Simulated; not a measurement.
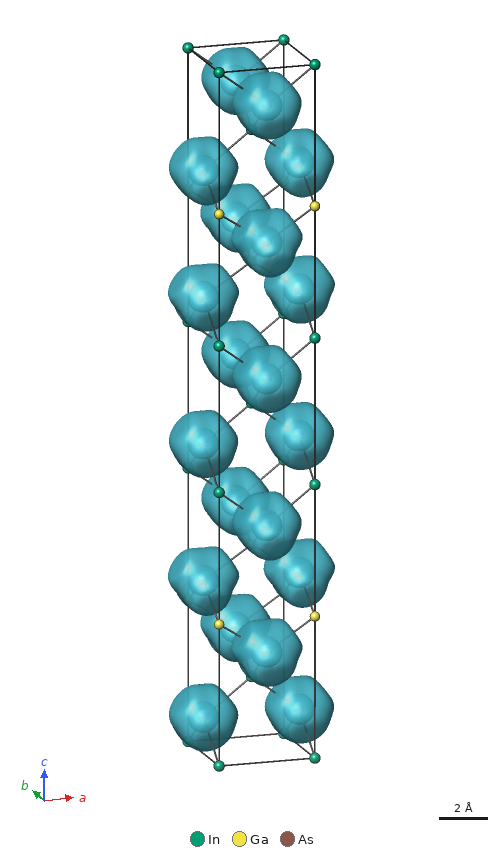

In3Ga2As5. Isosurface of the ELF at 0.55 (cyan), seen slightly off an axis. Only the valence region is drawn (cores and ρ < 0.01 e/Å³ removed). Sticks mark near contacts.

Space group I-4m2; a structure generated by program, which may or may not match a known phase.

Theory: DFT PBE, scalar-relativistic, plane waves, PAW.

In a PAW calculation such maps are meaningful between the atoms, not at the nuclei.

### Identify the bonds, lone pairs and shells in this picture.

The ELF exceeds this value in ten regions on As in which the atom's valence shell and bonds are merged, counted in one cell of 20 atoms. Regions shared between cells count once. Along the contacts the grid gives the following. Ga–As (2.53 Å): the ELF peaks at about 0.80 between the atoms. In–As (2.65 Å): the ELF peaks at about 0.75 between the atoms.

The PBE cell relaxation behind this (10 atoms in its input) took 5.7 min (wall time) on 4 threads of AMD EPYC 7R43 (Zen 3), with a peak memory of 2.6 GiB. The host was shared with other jobs. The program was a development build.
